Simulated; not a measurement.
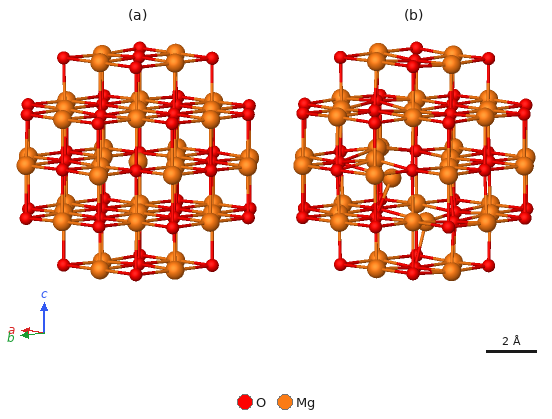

The structure of a defect cell of composition O$_{31}$Mg$_{33}$ (cell charge −1) before (left) and after (right) a relaxation, at one scale.

The picture is a ball-and-stick view of the atoms within 5.8 Å of the atom that moves most (axes of the cell of the calculation (origin shifted)), seen from a free direction.

Method: DFT, PBEsol, PAW, plane waves. Set-up: plane-wave cutoff 420 eV; k-point mesh 1 × 1 × 1; mesh shifted by (0.25, 0.25, 0.25); collinear spin; atoms relaxed in a fixed cell; force threshold 0.03 eV/Å; at most 80 steps.

### What changed between the two?

The energy falls by 4.549 eV per cell of the calculation in 16 geometry steps. The largest force component goes from 4.9 to 0.0049 eV/Å. The largest move is that of a Mg atom, 1.12 Å along [1 1 −1]. Largest moves by element: Mg 1.12 Å, O 0.28 Å. The cell doesn't change. Near-neighbour distances that change, for instance: Mg–Mg 3.655 → 2.595 Å, Mg–O 2.997 → 2.144 Å, Mg–O 2.972 → 2.147 Å, Mg–O 2.943 → 2.209 Å. New near contacts form, among them: Mg–O (2.94 → 2.21 Å), Mg–O (2.97 → 2.15 Å), Mg–O (3.00 → 2.14 Å). Among the angles between lasting bonds that change: O–Mg–O 179.5° → 158.0°, O–Mg–O 179.2° → 159.0°, O–Mg–O 178.1° → 158.1°. The run may lie on a higher electronic state than the lowest, so the end point isn't shown to be the ground-state structure. The run took 17 s on 1 × NVIDIA GB200 with 8 threads of Arm Neoverse-V2, peak memory 2.1 GiB.

Limits of the set-up: the periodic images lie only 8.4 Å apart, so the values are limited by the cell's size; the cell is charged, on a uniform background, and energies carry no finite-size correction.
